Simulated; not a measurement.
System: zincblende InAs, space group F-43m, 2 atoms in the primitive cell, relaxed with r2SCAN, then under −2 % hydrostatic strain; cubic a = 5.987 Å. Run without spin-orbit coupling: r2SCAN, built-in PAW set, 8×8×8 k mesh, 500 eV cutoff, Fermi-Dirac smearing of 0.02 eV. Run with it: r2SCAN, built-in PAW set, 8×8×8 k mesh, 500 eV cutoff, Fermi-Dirac smearing of 0.02 eV. Neither carries moments.

Without spin-orbit coupling the direct gap is 0.41 eV at Γ.

> What does spin-orbit coupling change near the gap?

The threefold valence top at Γ (six states with spin) splits into a fourfold level on top and a twofold one 0.34 eV below it, the split-off level. The vertical gap goes from 0.41 to 0.31 eV at Γ. A third of the splitting is 0.11 eV, which accounts for the change at Γ: the fourfold level rises by about that much. The smallest gap over all k points computed narrows from 0.41 eV (valence top at Γ, conduction bottom at Γ) to 0.31 eV.

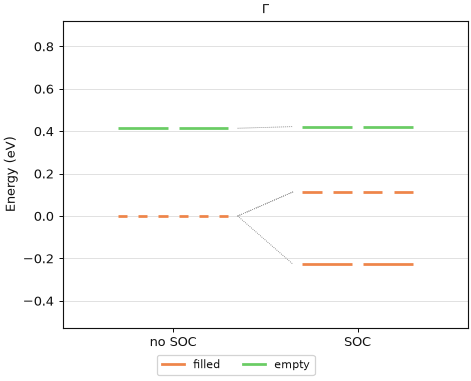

Levels at Γ, each bar one state with spin counted. Zero is the valence top without spin-orbit coupling, and the two sets are aligned on the mean of the six top valence states at Γ.

The PAW data sets were made with another functional. LDA, GGA and most meta-GGA functionals understate gaps.

Time and hardware: of two timed runs behind this (inputs of 2 atoms), the shorter took 2.8 s of wall time and the longer 4.8 s, on 2 threads of AMD EPYC 7R13 (Zen 3), plus one NVIDIA H100 GPU for one of the runs. For example: r2SCAN single point, 2.8 s on 2 threads. The hosts were shared, and the program was a development build.
